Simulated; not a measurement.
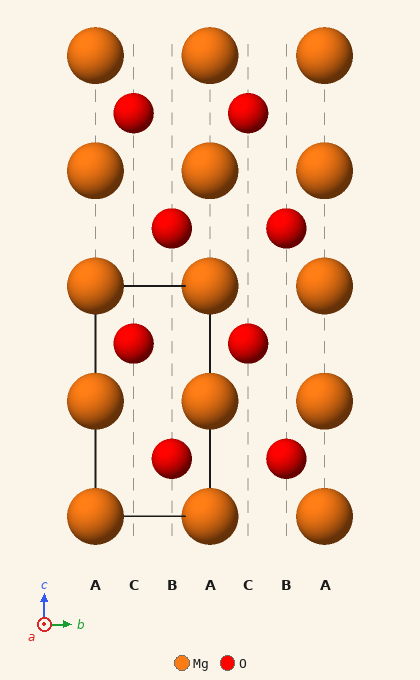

Projection along an edge of the hexagonal mesh, stacking direction c upwards. The dashed lines mark the three columns A (0, 0), B (1/3, 2/3) and C (2/3, 1/3). The sequence starts with the first layer at or above the cell's origin.

MgO: the geometry relaxed with the program, DFT, r2SCAN, plane waves, PAW; the starting structure was generated, so it need not be a known form of this composition.

Q: Read off the stacking sequence over one period.

A: Mg(A) – O(B) – Mg(A) – O(C) (four layers in 5.09 Å).

Q: How are the O layers alone stacked?

A: O layers alone: BC, the hexagonal close-packed type.

Q: Which positions between or in the O layers do the other atoms fill?

A: Mg: two octahedral sites in each hexagonal cell.

Time and hardware: the r2SCAN relaxation behind this (4 atoms in its input) took 11 s of wall time on 2 threads of Intel Xeon Platinum 8488C (Sapphire Rapids). The host was shared, so the time is rough. The program was a development build.
